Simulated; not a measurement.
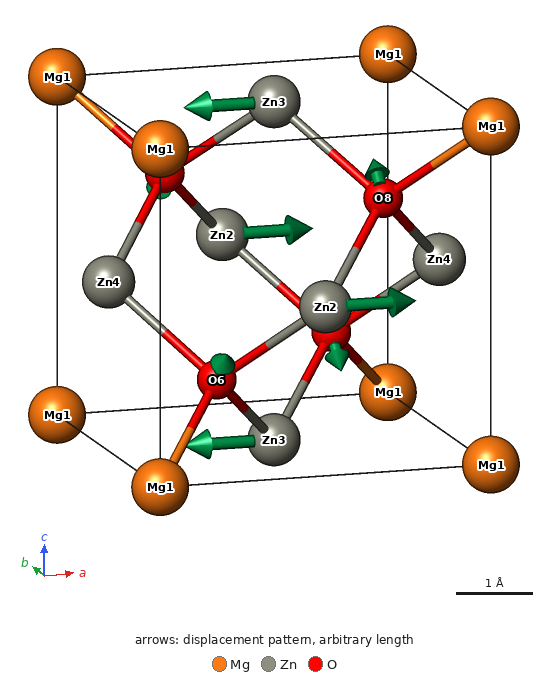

The lowest optical mode of a crystal of MgZn₃O₄ (a generated structure), space group P-43m (No. 215), at the zone centre. Displacements are drawn as green arrows; their common scale and sign are arbitrary. A ball-and-stick model of the cell of the calculation, seen slightly off an axis.

Theory: DFT PBE, scalar-relativistic, plane waves, PAW. (plane-wave cutoff 420 eV; k-point mesh 6 × 6 × 6; occupations fixed; no spin polarisation)

Frequencies are those without the non-analytic (LO–TO) term.

Is this crystal at a minimum with respect to the drawn distortion?

Answer. Yes: this softest mode has a real frequency, and so have all others here. That speaks for this wave vector alone: the rest of the zone isn't judged here. This is the T₁ mode (triply degenerate; one member of the set is drawn) at 130 cm⁻¹, the lowest optical level, silent by symmetry (neither infrared- nor Raman-active). The Mg atoms stay at rest; atoms of one kind move against one another, with no net shift of any sublattice; it mainly bends the Mg–O, O–Zn bonds; the kinetic energy is shared as Zn 92 %, O 8 %.

Run time: the PBE phonon run behind this took 9.6 min (wall time) on one thread of Intel Xeon 6975P-C (Granite Rapids), with a peak memory of 2 GiB. The command was `dft run input.yaml --threads 1 --pin off --max-ram 2560MiB --backend cpu --events-out ev --progress --plain --runs-dir out`. The host was shared, and the program was a development build.
